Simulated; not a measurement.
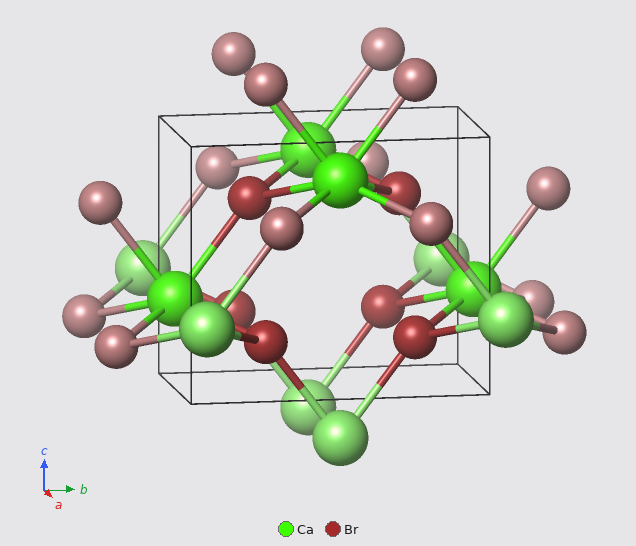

Shown here is a ball-and-stick view of the crystal, taken slightly off an axis. The conventional unit cell is drawn as a box. Outside the box, the atoms bonded to those within are drawn, in fainter colours. Cell: a = 4.32 Å, b = 7.35 Å, c = 6.33 Å, α = 90.00°, β = 90.00°, γ = 90.00°.

Origin of the cell: a structure type filled with these elements by a generator (whether the compound takes this form wasn't checked). Earlier steps of the study may have refined or changed the cell and positions. It was the input of a calculation with the program.

Explain the picture.

Answer. The formula is CaBr$_{2}$. It is body-centred orthorhombic, space group Imm2 (No. 44). Content of the cell: 2 Ca, 4 Br (Z = 2). The neighbours of Ca are six Br in a distorted trigonal prismatic arrangement at about 2.9 to 3.0 Å. Br is linked to three Ca at about 2.9 to 3.0 Å. The bonds build a three-dimensional framework.

Results below were computed with an electronic-structure code, DFT PBE, scalar-relativistic, plane waves, PAW; the settings were a cutoff energy of 420 eV, k-points about 0.29 Å⁻¹ apart, Gaussian smearing of 0.02 eV, no spin polarisation.

Is it conducting or gapped at this level?

Answer. An insulator at this level, with a gap of 3.64 eV, indirect.

What does a Bader analysis give?

Answer. Ca +1.55 e; Br -0.78 e.

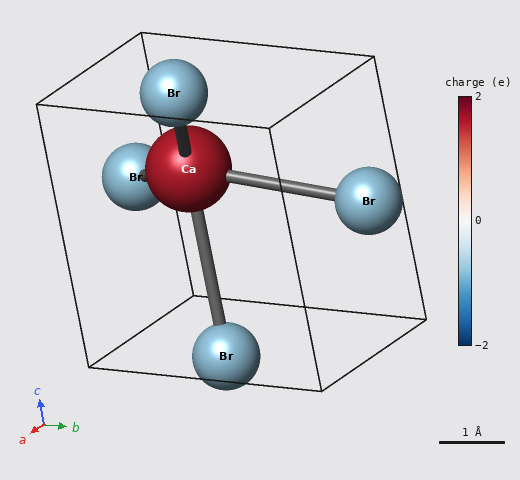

The atoms coloured by those charges. The run's cell of 3 atoms is drawn in a reduced setting, so axes and origin can differ from the first picture.

Has the structure come to rest?

Answer. Yes. All forces vanish to within 0.01 eV/Å. The pressure is 0.0 GPa, close to zero.

Run time: the PBE single point behind this (3 atoms in its input) needed 44 s (wall time) on one thread of Arm Neoverse V2, with a peak memory of 0.42 GiB. The command was `dft run input.yaml --threads 1 --pin off --max-ram 2560MiB --backend cpu --events-out ev --progress --plain --runs-dir out`. The host was shared with other jobs. The program was a development build.
